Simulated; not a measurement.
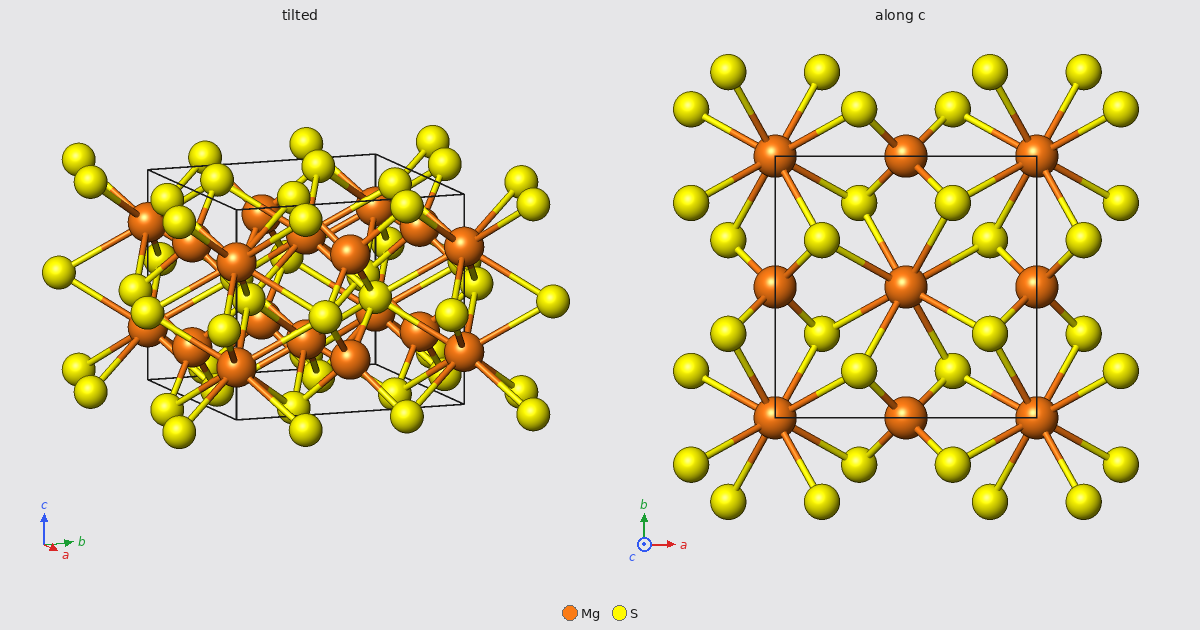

Ball-and-stick drawing of the structure, looking slightly off an axis and along the c axis. The conventional unit cell is drawn as a box. Some neighbours outside the box are added.

MgS, space group I4/mcm (No. 140), a = 7.11 Å, b = 7.11 Å, c = 6.21 Å, α = 90.00°, β = 90.00°, γ = 90.00°.

Calculation details: DFT, PAW plane waves, PBE; a 420 eV plane-wave basis, k-points about 0.22 Å⁻¹ apart, Methfessel-Paxton smearing of 0.016 eV, no spin polarisation.

Question: Does it come out as a metal, or with a gap?

Answer: A semiconductor at this level, with a gap of 0.65 eV on the k-mesh (the true edges may lie between mesh points, so the gap can be somewhat smaller).

Question: State the hydrostatic pressure.

Answer: The computed pressure is -0.3 GPa (stretched: it would shrink). The stress isn't hydrostatic: its largest component is 6.4 GPa in size.

The structure is a generated cell, made by putting these elements into a known structure type (the compound may or may not exist in this form); no relaxation was done. An electronic-structure calculation with the program was run on it.

At this level of theory the cell isn't at rest (force components up to 0.8 eV/Å), so its distances can differ from those at equilibrium, the more so the softer the solid.

Time and hardware: the run behind this (8 atoms in its input) needed 62 s on one thread (processor not recorded). The program was a development build.
